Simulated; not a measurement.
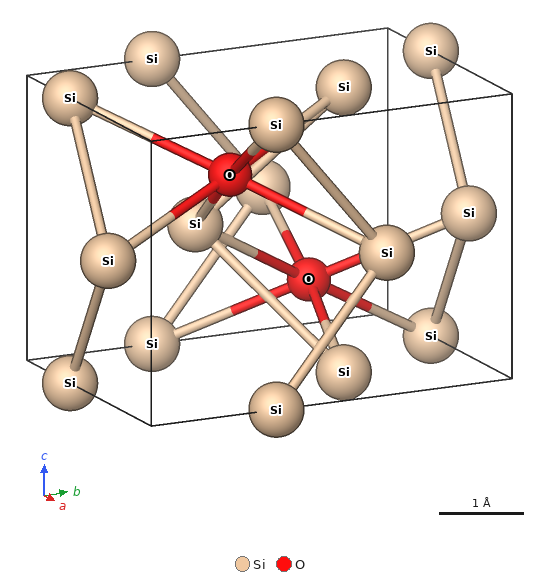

Phonons of a crystal of Si$_{3}$O (a generated structure), at the zone centre. Style: ball-and-stick. Shown: the cell of the calculation, slightly off an axis.

All numbers below come from an electronic-structure code, DFT PBEsol, scalar-relativistic, plane waves, PAW. Settings: plane-wave cutoff 420 eV; k-point mesh 6 × 6 × 12; occupations fermi dirac; smearing width 0.15 eV; no spin polarisation.

The frequencies depend somewhat on the k-mesh and the smearing.

Which optical modes does it have, at what frequencies, and is it stable there?

Answer. The calculation's cell holds 8 atoms, so there are 21 optical modes, in 14 levels. The optical modes span 3E₁ + 2A₂ + 4E₂ + 2B₁ + A₁ + 2B₂. Five levels are unstable (imaginary frequency).

```tsv
level	symmetry	frequency (cm⁻¹)	activity
1	E₁	394i	infrared- and Raman-active
2	A₂	293i	infrared-active
3	E₂	170i	Raman-active
4	B₁	111i	silent
5	E₂	77i	Raman-active
6	E₁	86	infrared- and Raman-active
7	E₂	187	Raman-active
8	E₁	205	infrared- and Raman-active
9	E₂	211	Raman-active
10	A₁	226	Raman-active
11	B₂	231	silent
12	A₂	260	infrared-active
13	B₁	267	silent
14	B₂	365	silent
```

In this calculation the crystal has no gap, so free carriers would screen its infrared response.

The displacement patterns (one member of each degenerate set), 6 of the levels:

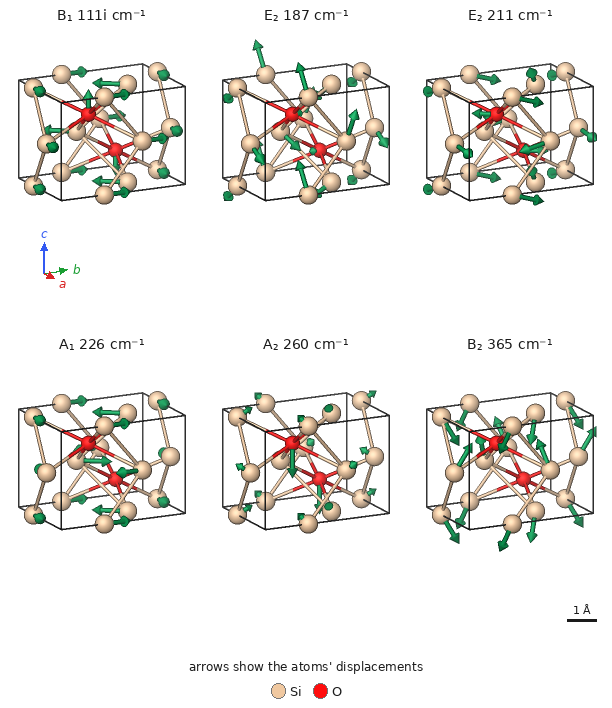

Time and hardware: the PBEsol phonon run behind this took 30 min of wall time on 4 threads of AMD EPYC (Zen 3), with a peak memory of 2.8 GiB. Launch command: `dft run input.yaml --threads 4 --pin off --max-ram 12288MiB --backend cpu --events-out ev --progress --plain --runs-dir out`. The host was shared with other jobs. The program was a development build.
